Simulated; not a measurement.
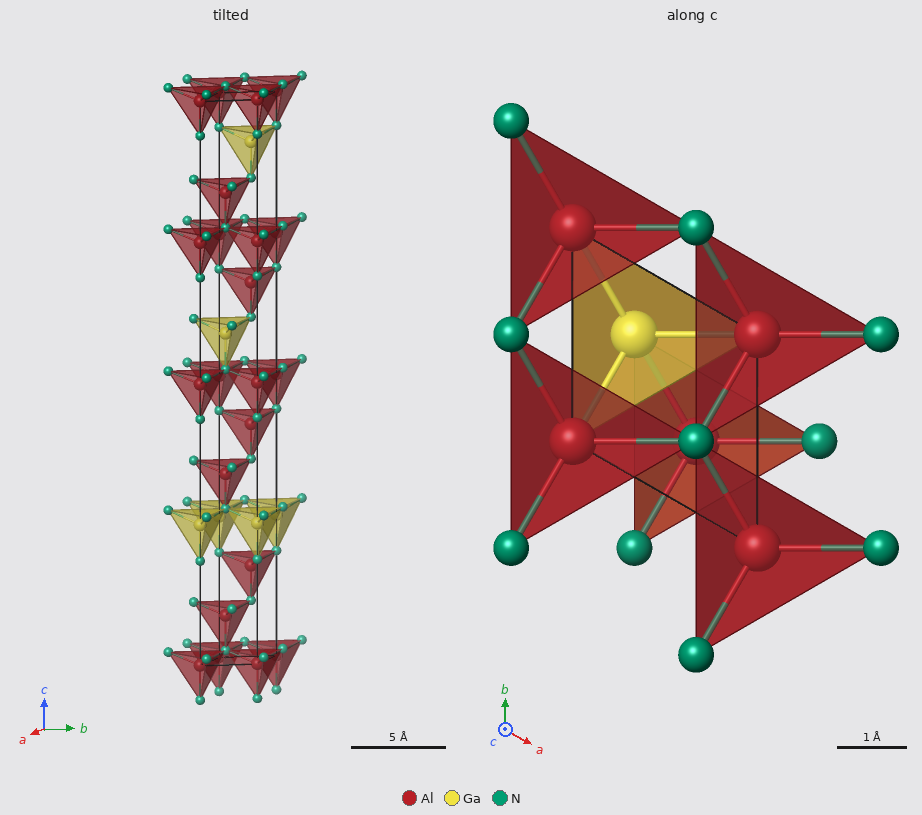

Structure drawing (polyhedral), viewed slightly off an axis and along the c axis. One conventional unit cell is framed, with atoms on its boundary repeated. Some neighbours outside the box are added.

Al3GaN4, space group R3m (No. 160), a = 3.113 Å, b = 3.113 Å, c = 30.504 Å, α = 90.00°, β = 90.00°, γ = 120.00°. Origin of the cell: a structure type filled with these elements by a generator (whether the compound takes this form wasn't checked). Earlier steps of the study, as a rule a relaxation of our own, may have changed the cell and positions, so they can lie some per cent off the listed ones. It went into a calculation with the program.

This one geometry was computed with an electronic-structure code (DFT, plane waves, PAW) at five levels of theory: r2SCAN, HSE06, PBE with spin-orbit coupling, PBE and PBE0. It was relaxed beforehand with r2SCAN.

Which level gives the highest pressure at this volume, and what does that say about its equilibrium volume?

Highest: PBE with spin-orbit coupling (5.0 GPa) and PBE (5.0 GPa), which points to the largest equilibrium volume. Lowest, with the smallest volume: HSE06 (-0.5 GPa) and PBE0 (-0.6 GPa). Levels within 0.5 GPa of each other can't be told apart.

How does the band gap change with the level of theory?

PBE with spin-orbit coupling: a gap of 3.00 eV, indirect; PBE: a gap of 3.01 eV, indirect; r2SCAN: a gap of 3.55 eV, indirect; HSE06: a gap of 4.17 eV, indirect; PBE0: a gap of 4.90 eV, indirect.

Collect the results in a table.

| level | cutoff (eV) | k-mesh of the run's cell | gap (eV) | pressure (GPa) |
| --- | --- | --- | --- | --- |
| r2SCAN | 500 | 10×10×10 | 3.55 | 0.0 |
| HSE06 | 420 | 6×6×6 | 4.17 | -0.5 |
| PBE with spin-orbit coupling | 420 | 10×10×10 | 3.00 | 5.0 |
| PBE | 420 | 10×10×10 | 3.01 | 5.0 |
| PBE0 | 420 | 6×6×6 | 4.90 | -0.6 |

Gaps are taken on the k-mesh, the band path or extra points of each run.

Cost: 5 timed runs behind this (inputs of 8 atoms) needed 7.6 s to 2.8 min of wall time each (median 46 s), on 4 threads of Arm Neoverse V2. Of these: PBE band structure, 7.6 s; r2SCAN single point, 20 s; HSE06 single point, 2.7 min; PBE0 single point, 2.8 min. Launch command: `dft run input.yaml --threads 4 --pin off --max-ram 6451MiB --backend cpu --events-out ev --progress --plain --runs-dir out`. This isn't a like-for-like benchmark. The hosts were shared, and the program was a development build.
